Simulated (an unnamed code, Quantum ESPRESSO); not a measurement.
# Gate doping of H-CC-Cl chair, 1 layer, part 3 of 8

How rigid are the bands of H-CC-Cl chair, 1 layer under field-effect doping?

Quantum ESPRESSO 7.5; plane-wave DFT, PBE, GBRV ultrasoft pseudopotentials; geometry by the unnamed code with PAW datasets.

So far. Step 3 (SCF with pw.x: neutral sheet, no gate): The run needed 27 iterations to bring the estimated error under 1e-07 Ry.

### Step 6. Bands along a path: neutral sheet, no gate

A bands run reads the converged density and follows the path given under K_POINTS.

Input file g0.bands.in:

```
&control
  prefix = 'g0.bands'
  outdir = './out'
  pseudo_dir = './pseudo'
  calculation = 'bands'
  tefield = .true.
  dipfield = .true.
/
&system
  ibrav = 0
  nat = 4
  ntyp = 3
  ecutwfc = 40
  ecutrho = 200
  occupations = 'smearing'
  smearing = 'fd'
  degauss = 0.004
  edir = 3
  emaxpos = 0.216737
  eopreg = 0.01
  eamp = 0.0
  nbnd = 14
/
&electrons
  conv_thr = 1e-07
  mixing_beta = 0.4
  electron_maxstep = 120
  mixing_mode = 'local-TF'
/
ATOMIC_SPECIES
  Cl  35.4500  cl_pbe_v1.4.uspp.F.UPF
  C   12.0110  c_pbe_v1.2.uspp.F.UPF
  H   1.0080  h_pbe_v1.4.uspp.F.UPF
CELL_PARAMETERS angstrom
  2.75991045959236 0.00000000000000 0.00000000000000
  -1.37995522979618 2.39015257017737 0.00000000000000
  0.00000000000000 0.00000000000000 25.35666666670000
ATOMIC_POSITIONS crystal
  Cl  0.666666666667 0.333333333333 0.434681394314
  C   0.666666666667 0.333333333333 0.504222387655
  C   0.333333333333 0.666666666667 0.522752951209
  H   0.333333333333 0.666666666667 0.566343792722
K_POINTS crystal_b
4
  0.0000000000 0.0000000000 0.0000000000 14
  0.5000000000 0.0000000000 0.0000000000 14
  0.3333333333 0.3333333333 0.0000000000 14
  0.0000000000 0.0000000000 0.0000000000 1
```

Command:

```
$ cp -r out/g0.save out/g0.bands.save
$ cp out/g0.xml out/g0.bands.xml
$ OMP_NUM_THREADS=1 mpirun -n 4 pw.x -nk 4 -in g0.bands.in > g0.bands.out
```

The program printed:

```text
[banner, memory and clock lines left out]
Program PWSCF v.7.5 starts

          URL

     Presently no symmetry can be used with electric field

     Atomic positions and unit cell read from directory:
     ./out/g0.bands.save/

     G-vector sticks info

     bravais-lattice index     =            0
     lattice parameter (alat)  =       5.2155  a.u.
     unit-cell volume          =    1128.7802 (a.u.)^3
     number of atoms/cell      =            4
     number of atomic types    =            3
     number of electrons       =        16.00
     number of Kohn-Sham states=           14
     kinetic-energy cutoff     =      40.0000  Ry
     charge density cutoff     =     200.0000  Ry
     Exchange-correlation=  SLA  PW   PBX  PBC
                           (   1   4   3   4   0   0   0)

     celldm(1)=   5.215475  celldm(2)=   0.000000  celldm(3)=   0.000000
     celldm(4)=   0.000000  celldm(5)=   0.000000  celldm(6)=   0.000000

     crystal axes: (cart. coord. in units of alat)
               a(1) = (   1.000000   0.000000   0.000000 )
               a(2) = (  -0.500000   0.866025   0.000000 )
               a(3) = (   0.000000   0.000000   9.187496 )

     reciprocal axes: (cart. coord. in units 2 pi/alat)
               b(1) = (  1.000000  0.577350 -0.000000 )
               b(2) = (  0.000000  1.154701  0.000000 )
               b(3) = (  0.000000 -0.000000  0.108844 )

     PseudoPot. # 1 for Cl read from file:
     ./pseudo/cl_pbe_v1.4.uspp.F.UPF
     Pseudo is Ultrasoft + core correction, Zval =  7.0
     Generated by new atomic code, or converted to UPF format
     Using radial grid of  909 points,  6 beta functions with:
                l(1) =   0
                l(2) =   0
                l(3) =   1
                l(4) =   1
                l(5) =   2
                l(6) =   2
     Q(r) pseudized with  8 coefficients,  rinner =    1.300   1.300   1.300
                                                       1.300   1.300

     PseudoPot. # 2 for C  read from file:
     ./pseudo/c_pbe_v1.2.uspp.F.UPF
     Pseudo is Ultrasoft + core correction, Zval =  4.0
     Generated by new atomic code, or converted to UPF format
     Using radial grid of  721 points,  4 beta functions with:
                l(1) =   0
                l(2) =   0
                l(3) =   1
                l(4) =   1
     Q(r) pseudized with  8 coefficients,  rinner =    1.100   1.100   1.100

     PseudoPot. # 3 for H  read from file:
     ./pseudo/h_pbe_v1.4.uspp.F.UPF
     Pseudo is Ultrasoft, Zval =  1.0
     Generated by new atomic code, or converted to UPF format
     Using radial grid of  615 points,  2 beta functions with:
                l(1) =   0
                l(2) =   0
     Q(r) pseudized with  8 coefficients,  rinner =    0.700

     atomic species   valence    mass     pseudopotential
     Cl                7.00    35.45000     Cl( 1.00)
     C                 4.00    12.01100     C ( 1.00)
     H                 1.00     1.00800     H ( 1.00)

     No symmetry found

   Cartesian axes

     site n.     atom                  positions (alat units)
         1        Cl     tau(   1) = (   0.5000000   0.2886751   3.9936336  )
         2        C      tau(   2) = (   0.5000000   0.2886751   4.6325412  )
         3        C      tau(   3) = (  -0.0000000   0.5773503   4.8027907  )
         4        H      tau(   4) = (  -0.0000000   0.5773503   5.2032814  )

     number of k points=    43  Fermi-Dirac smearing, width (Ry)=  0.0040
                       cart. coord. in units 2pi/alat
        k(    1) = (   0.0000000   0.0000000   0.0000000), wk =   0.0465116
        k(    2) = (   0.0357143   0.0206197   0.0000000), wk =   0.0465116
        k(    3) = (   0.0714286   0.0412393   0.0000000), wk =   0.0465116
        k(    4) = (   0.1071429   0.0618590   0.0000000), wk =   0.0465116
        k(    5) = (   0.1428571   0.0824786   0.0000000), wk =   0.0465116
        k(    6) = (   0.1785714   0.1030983   0.0000000), wk =   0.0465116
        k(    7) = (   0.2142857   0.1237179   0.0000000), wk =   0.0465116
        k(    8) = (   0.2500000   0.1443376   0.0000000), wk =   0.0465116
        k(    9) = (   0.2857143   0.1649572   0.0000000), wk =   0.0465116
        k(   10) = (   0.3214286   0.1855769   0.0000000), wk =   0.0465116
        k(   11) = (   0.3571429   0.2061965   0.0000000), wk =   0.0465116
        k(   12) = (   0.3928571   0.2268162   0.0000000), wk =   0.0465116
        k(   13) = (   0.4285714   0.2474358   0.0000000), wk =   0.0465116
        k(   14) = (   0.4642857   0.2680555   0.0000000), wk =   0.0465116
        k(   15) = (   0.5000000   0.2886751   0.0000000), wk =   0.0465116
        k(   16) = (   0.4880952   0.3092948   0.0000000), wk =   0.0465116
        k(   17) = (   0.4761905   0.3299144   0.0000000), wk =   0.0465116
        k(   18) = (   0.4642857   0.3505341   0.0000000), wk =   0.0465116
        k(   19) = (   0.4523810   0.3711537   0.0000000), wk =   0.0465116
        k(   20) = (   0.4404762   0.3917734   0.0000000), wk =   0.0465116
        k(   21) = (   0.4285714   0.4123930   0.0000000), wk =   0.0465116
        k(   22) = (   0.4166667   0.4330127   0.0000000), wk =   0.0465116
        k(   23) = (   0.4047619   0.4536324   0.0000000), wk =   0.0465116
        k(   24) = (   0.3928571   0.4742520   0.0000000), wk =   0.0465116
        k(   25) = (   0.3809524   0.4948717   0.0000000), wk =   0.0465116
        k(   26) = (   0.3690476   0.5154913   0.0000000), wk =   0.0465116
        k(   27) = (   0.3571429   0.5361110   0.0000000), wk =   0.0465116
        k(   28) = (   0.3452381   0.5567306   0.0000000), wk =   0.0465116
        k(   29) = (   0.3333333   0.5773503   0.0000000), wk =   0.0465116
        k(   30) = (   0.3095238   0.5361110   0.0000000), wk =   0.0465116
        k(   31) = (   0.2857143   0.4948717   0.0000000), wk =   0.0465116
        k(   32) = (   0.2619048   0.4536324   0.0000000), wk =   0.0465116
        k(   33) = (   0.2380952   0.4123930   0.0000000), wk =   0.0465116
        k(   34) = (   0.2142857   0.3711537   0.0000000), wk =   0.0465116
        k(   35) = (   0.1904762   0.3299144   0.0000000), wk =   0.0465116
        k(   36) = (   0.1666667   0.2886751   0.0000000), wk =   0.0465116
        k(   37) = (   0.1428571   0.2474358   0.0000000), wk =   0.0465116
        k(   38) = (   0.1190476   0.2061965   0.0000000), wk =   0.0465116
        k(   39) = (   0.0952381   0.1649572   0.0000000), wk =   0.0465116
        k(   40) = (   0.0714286   0.1237179   0.0000000), wk =   0.0465116
        k(   41) = (   0.0476190   0.0824786   0.0000000), wk =   0.0465116
[...]
k = 0.0714 0.0412 0.0000 (  4805 PWs)   bands (ev):

   -20.0246 -16.7370 -10.5581  -5.6067  -4.3242  -3.9856  -0.0295   0.3468
     1.0749   1.8715   2.2100   2.7003   3.0531   3.8136

          k = 0.1071 0.0619 0.0000 (  4817 PWs)   bands (ev):

   -19.9087 -16.6289 -10.4700  -5.6099  -4.8711  -4.1862  -0.5246   0.2457
     1.2252   2.0383   2.3651   2.8093   3.1997   3.8747

          k = 0.1429 0.0825 0.0000 (  4839 PWs)   bands (ev):

   -19.7480 -16.4798 -10.3532  -5.7455  -5.3997  -4.4325  -1.1197   0.1103
     1.4336   2.2716   2.5623   2.9227   3.4020   3.8578

          k = 0.1786 0.1031 0.0000 (  4837 PWs)   bands (ev):

   -19.5446 -16.2921 -10.2170  -6.3565  -5.5196  -4.7028  -1.7662  -0.0504
     1.6977   2.5704   2.7332   3.0689   3.6426   3.8940

          k = 0.2143 0.1237 0.0000 (  4831 PWs)   bands (ev):

   -19.3012 -16.0694 -10.0803  -7.0709  -5.5660  -4.9789  -2.4228  -0.2255
     2.0120   2.7651   2.9407   3.3434   3.8251   4.1142

          k = 0.2500 0.1443 0.0000 (  4825 PWs)   bands (ev):

   -19.0220 -15.8165  -9.9850  -7.7365  -5.6456  -5.2464  -3.0523  -0.4039
     2.3511   2.7518   3.3700   3.6748   3.9799   4.5012

          k = 0.2857 0.1650 0.0000 (  4835 PWs)   bands (ev):

   -18.7131 -15.5402 -10.0248  -8.2403  -5.7821  -5.4943  -3.6205  -0.5761
     2.5451   2.9256   3.7992   3.9071   4.3371   4.9737

          k = 0.3214 0.1856 0.0000 (  4835 PWs)   bands (ev):

   -18.3836 -15.2499 -10.3100  -8.4660  -5.9792  -5.7146  -4.1024  -0.7338
     2.5629   3.3343   3.8583   4.4470   4.8645   5.5138

          k = 0.3571 0.2062 0.0000 (  4843 PWs)   bands (ev):

   -18.0473 -14.9584 -10.7848  -8.4718  -6.2074  -5.9014  -4.4943  -0.8706
     2.5899   3.6502   4.0031   5.0773   5.4752   6.1090

          k = 0.3929 0.2268 0.0000 (  4843 PWs)   bands (ev):

   -17.7251 -14.6827 -11.2988  -8.4137  -6.4039  -6.0505  -4.8127  -0.9817
     2.6519   3.6458   4.4711   5.7729   6.1412   6.6328

          k = 0.4286 0.2474 0.0000 (  4835 PWs)   bands (ev):

   -17.4475 -14.4458 -11.7507  -8.3818  -6.5104  -6.1589  -5.0705  -1.0635
     2.7382   3.5771   4.9877   6.4268   6.5861   6.9610

          k = 0.4643 0.2681 0.0000 (  4866 PWs)   bands (ev):

   -17.2544 -14.2782 -12.0671  -8.3878  -6.5279  -6.2248  -5.2550  -1.1135
     2.8196   3.5132   5.4099   6.3967   7.3462   7.5314

          k = 0.5000 0.2887 0.0000 (  4860 PWs)   bands (ev):

   -17.1844 -14.2158 -12.1830  -8.3968  -6.5196  -6.2468  -5.3256  -1.1303
     2.8547   3.4861   5.5710   6.4183   7.3600   8.2303

          k = 0.4881 0.3093 0.0000 (  4856 PWs)   bands (ev):

   -17.1797 -14.2104 -12.1782  -8.3941  -6.5174  -6.2831  -5.3245  -1.1730
     2.9101   3.4934   5.5775   6.4253   7.3625   8.2461

          k = 0.4762 0.3299 0.0000 (  4862 PWs)   bands (ev):

   -17.1657 -14.1941 -12.1640  -8.3868  -6.5201  -6.3780  -5.3215  -1.2972
     3.0707   3.5167   5.5964   6.4414   7.3681   8.2869

          k = 0.4643 0.3505 0.0000 (  4842 PWs)   bands (ev):

   -17.1427 -14.1674 -12.1409  -8.3767  -6.6108  -6.4371  -5.3169  -1.4922
     3.3131   3.5688   5.6256   6.4543   7.3753   8.3110

          k = 0.4524 0.3712 0.0000 (  4844 PWs)   bands (ev):

   -17.1112 -14.1305 -12.1098  -8.3684  -6.8120  -6.4207  -5.3109  -1.7433
     3.5129   3.7590   5.6606   6.4507   7.3902   8.3316

          k = 0.4405 0.3918 0.0000 (  4830 PWs)   bands (ev):

   -17.0722 -14.0842 -12.0719  -8.3699  -7.0443  -6.3868  -5.3026  -2.0345
     3.5931   4.1471   5.6930   6.4271   7.4257   8.3791

          k = 0.4286 0.4124 0.0000 (  4824 PWs)   bands (ev):

   -17.0266 -14.0295 -12.0290  -8.3959  -7.2700  -6.3468  -5.2905  -2.3509
     3.6586   4.6103   5.7079   6.3991   7.4913   8.4518

          k = 0.4167 0.4330 0.0000 (  4810 PWs)   bands (ev):

   -16.9758 -13.9675 -11.9837  -8.4682  -7.4529  -6.3051  -5.2724  -2.6788
     3.7265   5.1107   5.6882   6.3974   7.5885   8.5435

          k = 0.4048 0.4536 0.0000 (  4804 PWs)   bands (ev):

   -16.9217 -13.9001 -11.9390  -8.6015  -7.5660  -6.2662  -5.2448  -3.0065
     3.7975   5.5499   5.7029   6.4470   7.7143   8.6456

          k = 0.3929 0.4743 0.0000 (  4808 PWs)   bands (ev):

   -16.8666 -13.8295 -11.8991  -8.7821  -7.6122  -6.2338  -5.2045  -3.3234
     3.8696   5.5000   6.1558   6.5673   7.8645   8.7466

          k = 0.3810 0.4949 0.0000 (  4798 PWs)   bands (ev):

   -16.8130 -13.7589 -11.8682  -8.9757  -7.6156  -6.2109  -5.1487  -3.6202
     3.9393   5.3947   6.5001   6.8621   8.0345   8.8295

          k = 0.3690 0.5155 0.0000 (  4795 PWs)   bands (ev):

   -16.7643 -13.6924 -11.8501  -9.1509  -7.5993  -6.1978  -5.0775  -3.8873
     4.0020   5.2960   6.6724   7.3163   8.2168   8.8736

          k = 0.3571 0.5361 0.0000 (  4803 PWs)   bands (ev):

   -16.7242 -13.6356 -11.8458  -9.2860  -7.5784  -6.1923  -4.9966  -4.1125
     4.0522   5.2182   6.8038   7.7559   8.3927   8.8718

          k = 0.3452 0.5567 0.0000 (  4807 PWs)   bands (ev):

   -16.6969 -13.5958 -11.8513  -9.3689  -7.5624  -6.1909  -4.9234  -4.2744
     4.0846   5.1698   6.9034   8.1090   8.5162   8.8625

          k = 0.3333 0.5774 0.0000 (  4821 PWs)   bands (ev):

   -16.6868 -13.5808 -11.8562  -9.3961  -7.5566  -6.1907  -4.8921  -4.3358
     4.0957   5.1539   6.9448   8.2577   8.5598   8.8812

          k = 0.3095 0.5361 0.0000 (  4799 PWs)   bands (ev):

   -16.7348 -13.6498 -11.8094  -9.2999  -7.5784  -6.1950  -4.9550  -4.1468
     4.0544   5.2057   6.7365   7.9691   8.5170   8.6948

          k = 0.2857 0.4949 0.0000 (  4793 PWs)   bands (ev):

   -16.8914 -13.8480 -11.6320  -9.0518  -7.6337  -6.2131  -4.9473  -3.7736
     3.9425   5.3037   6.2438   7.5564   8.0831   8.2776

          k = 0.2619 0.4536 0.0000 (  4807 PWs)   bands (ev):

   -17.1553 -14.1304 -11.3274  -8.7044  -7.7170  -6.2040  -4.7989  -3.3291
     3.7769   5.2022   5.8793   7.1048   7.1933   7.4481

          k = 0.2381 0.4124 0.0000 (  4795 PWs)   bands (ev):

   -17.5005 -14.4578 -10.9317  -8.3209  -7.7985  -6.1059  -4.5502  -2.8432
     3.5820   4.6794   5.8484   6.1842   6.5561   6.9525

          k = 0.2143 0.3712 0.0000 (  4815 PWs)   bands (ev):

   -17.8907 -14.8080 -10.4974  -8.1491  -7.6089  -5.9218  -4.2272  -2.3344
     3.3867   4.0653   5.3398   5.6774   5.7719   6.3224

          k = 0.1905 0.3299 0.0000 (  4817 PWs)   bands (ev):

   -18.2931 -15.1639 -10.1200  -8.1280  -7.1199  -5.7082  -3.8256  -1.8210
     3.1934   3.4947   4.5857   4.9806   5.4565   5.6160

          k = 0.1667 0.2887 0.0000 (  4831 PWs)   bands (ev):

   -18.6825 -15.5103  -9.9347  -7.8908  -6.5774  -5.5161  -3.3323  -1.3231
     2.8376   3.1662   3.9194   4.3302   4.9766   5.1553

          k = 0.1429 0.2474 0.0000 (  4835 PWs)   bands (ev):

   -19.0418 -15.8334  -9.9655  -7.3767  -6.0673  -5.3438  -2.7491  -0.8616
     2.3675   3.0313   3.3426   3.7746   4.4229   4.8588

          k = 0.1190 0.2062 0.0000 (  4813 PWs)   bands (ev):

   -19.3593 -16.1220 -10.1051  -6.6953  -5.7115  -5.0964  -2.0983  -0.4558
     1.9459   2.8425   2.9122   3.3336   3.9554   4.5752

          k = 0.0952 0.1650 0.0000 (  4817 PWs)   bands (ev):

   -19.6269 -16.3679 -10.2695  -5.9679  -5.5534  -4.7217  -1.4155  -0.1209
     1.5933   2.4493   2.7027   3.0477   3.5780   4.3178

          k = 0.0714 0.1237 0.0000 (  4825 PWs)   bands (ev):

   -19.8395 -16.5647 -10.4188  -5.6201  -5.1220  -4.3476  -0.7472   0.1342
     1.3155   2.1384   2.4554   2.8739   3.2920   4.1123

          k = 0.0476 0.0825 0.0000 (  4817 PWs)   bands (ev):

   -19.9936 -16.7080 -10.5342  -5.6050  -4.4704  -4.0535  -0.1566   0.3065
     1.1152   1.9160   2.2524   2.7336   3.0929   3.9021

          k = 0.0238 0.0412 0.0000 (  4781 PWs)   bands (ev):

   -20.0868 -16.7951 -10.6065  -5.6124  -3.9876  -3.8693   0.2692   0.4005
     0.9941   1.7824   2.1236   2.6279   2.9736   3.6667

          k = 0.0000 0.0000 0.0000 (  4789 PWs)   bands (ev):

   -20.1180 -16.8244 -10.6310  -5.6164  -3.8068  -3.8068   0.4288   0.4288
     0.9533   1.7377   2.0791   2.5866   2.9331   3.5543

     XML data file, pseudopotentials, collected wavefunctions

[key lines of the parts left out:]
Dipole field          0.0016 Ry au,
```

This step gave:

```
valence top, on the run's zero       : 0.4288 eV
conduction bottom, on the run's zero : 0.9533 eV
gap by band count                    : 0.5245 eV
```

Band numbers count within the set of bands kept for display. The electronic bands at the labelled points (eV, zero at the highest filled level of the SCF mesh; v1 is the highest filled band, c1 the lowest empty one):

| point | v4 | v3 | v2 | v1 | c1 | c2 | c3 | c4 |
| --- | --- | --- | --- | --- | --- | --- | --- | --- |
| Γ | -4.24 | -4.24 | 0.00 | 0.00 | 0.52 | 1.30 | 1.65 | 2.15 |
| M | -6.95 | -6.68 | -5.76 | -1.56 | 2.42 | 3.05 | 5.14 | 5.98 |
| K | -7.99 | -6.62 | -5.33 | -4.77 | 3.66 | 4.72 | 6.51 | 7.82 |
| Γ | -4.24 | -4.24 | 0.00 | 0.00 | 0.52 | 1.30 | 1.65 | 2.15 |

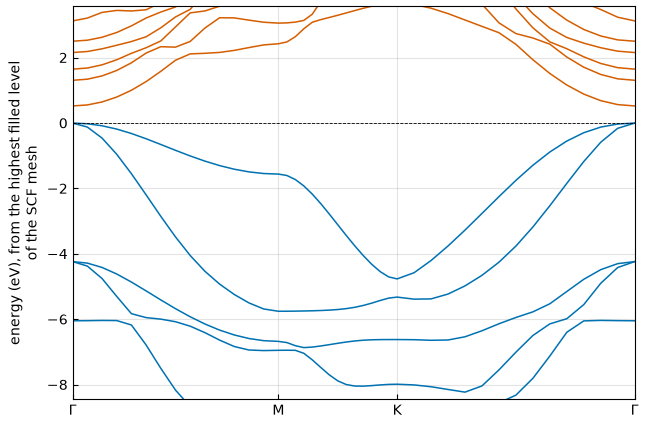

Electronic bands along the path; lines of filled and empty bands in two colours.

Along this path the valence top lies at Γ and the conduction bottom at Γ.

(Part 3 of 8 ends here.)

[Logs are printed without paths, hosts, clocks, repeated set-up lines and the standing remarks that a program may print on its own settings, such as how far it seeks lower states.]

[Hosts, paths, dates, database ids (printed as entryN), source tags and the programs' standing remarks are cut or masked in the printed files.]

[Maps of the electrostatic potential energy from the unnamed code leave out the sawtooth potential of an applied field or a dipole correction, so their vacuum need not be flat; planar profiles and work functions include it.]
